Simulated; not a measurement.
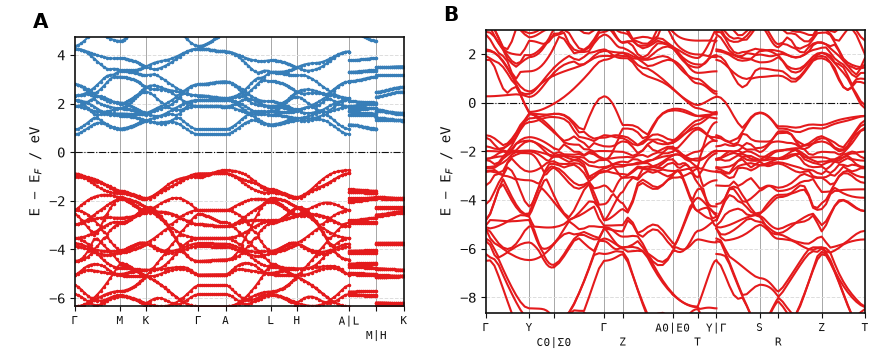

Two computed band structures (energies from the Fermi level, put mid-gap where there is a gap).

> Match each plot to its system.
1. CrSi8Mo3, space group Cmmm, 12 atoms in the cell; PBE, no spin polarisation, the program
2. Mo2WS6, space group P-62m, 9 atoms in the cell; LDA, the program

A is 2 (Mo2WS6: gap 1.5 eV, path Γ–M–K–Γ–A–L–H–A|L–M|H–K); B is 1 (CrSi8Mo3: metal, path Γ–Y–C0|Σ0–Γ–Z–A0|E0–T–Y|Γ–S–R–Z–T).

Of two timed runs behind this, the shorter needed 74 s of wall time and the longer 88 s, on 4 threads of AMD EPYC 7R43 (Zen 3) or Intel Xeon at 2.5 GHz (Skylake/Cascade Lake). Shared hosts; development build.
